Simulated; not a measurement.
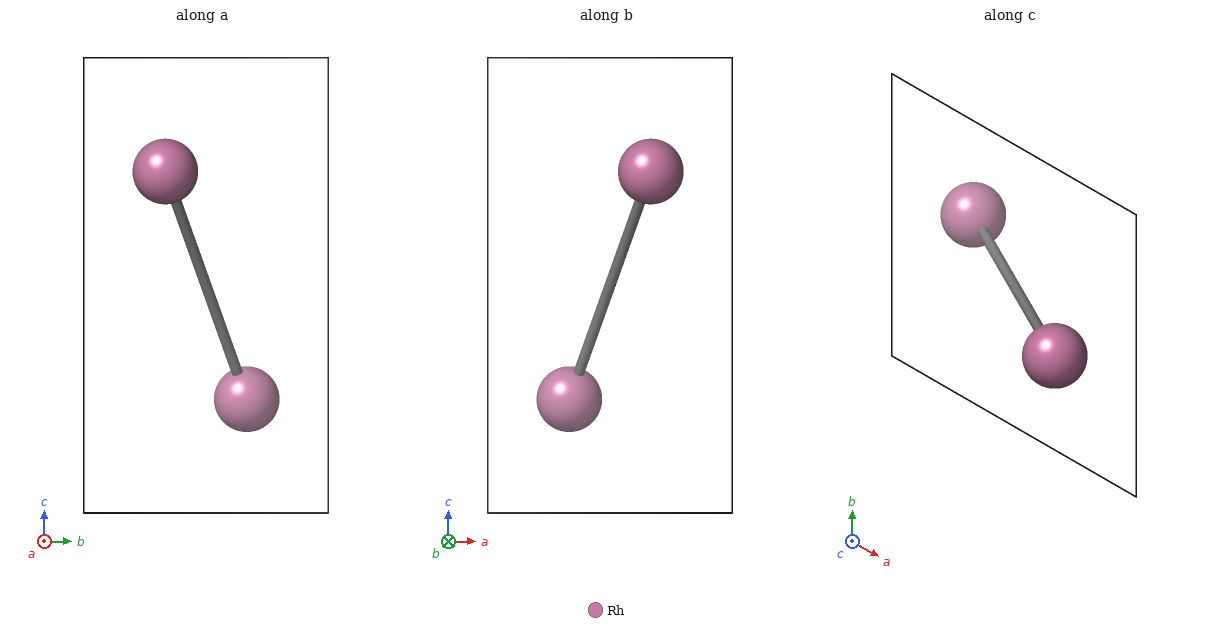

A ball-and-stick rendering, viewed along the a axis, along the b axis and along the c axis. The parallelepiped is the conventional unit cell.

Lattice parameters: a = 2.828 Å, b = 2.828 Å, c = 4.563 Å, α = 90.00°, β = 90.00°, γ = 120.00°.

Question: Express the structure as a table of Wyckoff sites.

Answer: Space group P6_3/mmc (No. 194).
```json
{"atom": "Rh", "site": "2c", "x": "0.3333", "y": "0.6667", "z": "0.2500"}
```

Origin of the cell: a structure type filled with this element by a generator (whether the element takes this form wasn't checked). Earlier steps of the study may have refined or changed the cell and positions. The program was used for an electronic-structure calculation on it.

At this level of theory the cell isn't at rest (stretched, at -21 GPa), so its distances can differ from those at equilibrium, the more so the softer the solid.

Run time: a run of the PBE equation of state behind this (2 atoms in its input) took 6.7 s on 2 threads of Intel Xeon 6975P-C (Granite Rapids), with a peak memory of 0.41 GiB. The host was shared, so the time is rough. The program was a development build.
